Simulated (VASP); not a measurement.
```
Mg O
1.0
     2.68920    0.00000    0.00000
     0.00000    2.68920    0.00000
     0.00000    0.00000    2.62335
Mg O
1 1
Direct
  0.00000 0.00000 0.00000
  0.50000 0.50000 0.50000
```

Space group P4/mmm; a generated structure, not necessarily the stable one; changed on purpose from its base cell (biaxial xy strain +2.5%); computed pressure about −8 GPa in this cell.

The calculation used Kohn-Sham DFT of a periodic cell, HSE06, VASP PAW PBE potentials, recommended in VASP 6.6.1.

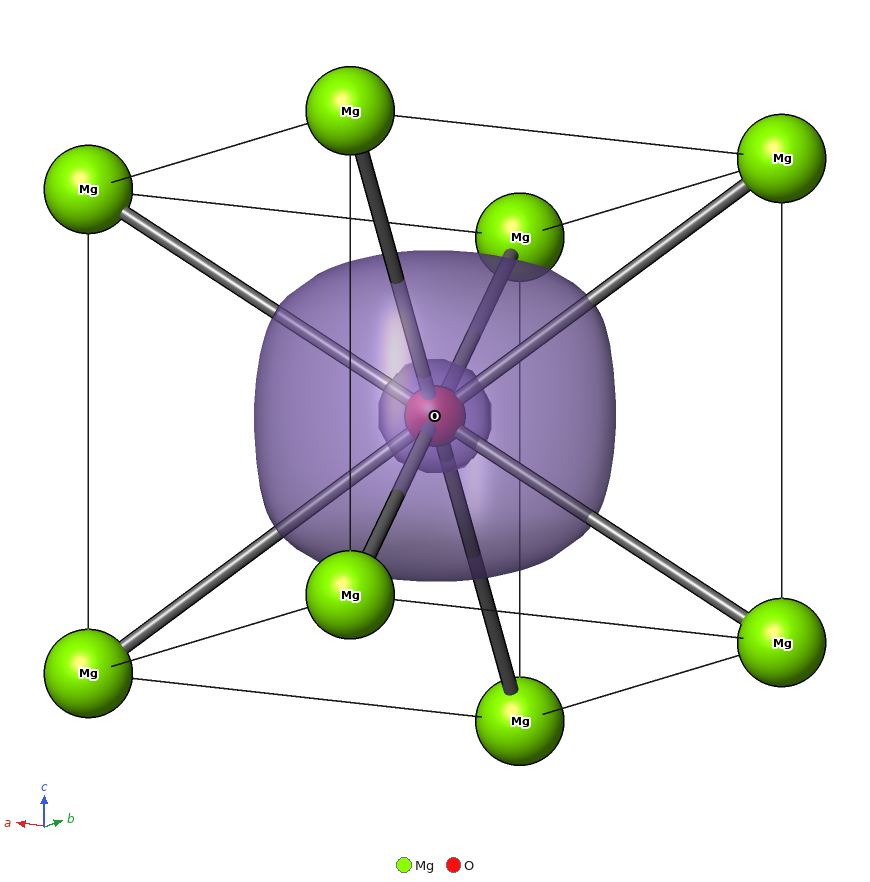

MgO. Isosurface of the ELF at 0.65 (purple), seen at an oblique angle. Only the valence region is drawn (cores and ρ < 0.01 e/Å³ removed). Sticks mark near contacts.

Core electrons are frozen (PAW), and the valence fields are smoothed inside the atomic spheres.

Identify the bonds, lone pairs and shells in this picture.

Answer. The ELF exceeds this value in one region wrapped around O (its valence shell), counted in one cell of 2 atoms. Regions shared between cells count once. Along the contacts the grid gives the following. Mg–O (2.31 Å): the ELF peaks at about 0.85 in the valence shell of O, 0.6 Å from its nucleus, and falls to about 0.15 next to Mg (an ionic contact with no shared pair).

Does the calculation make it a metal, or give it a gap?

Answer. It is gapped, with a Kohn–Sham gap of 3.5 eV on the k-point mesh, an upper bound to the gap of this method.

The HSE06 single point behind this (2 atoms in its input) took 4.8 min of wall time on one MPI rank of Intel Xeon 6975P-C (Granite Rapids). Launch command: `mpirun -np 1 vasp_std > vasp.out`. The host was shared, so the time is rough.
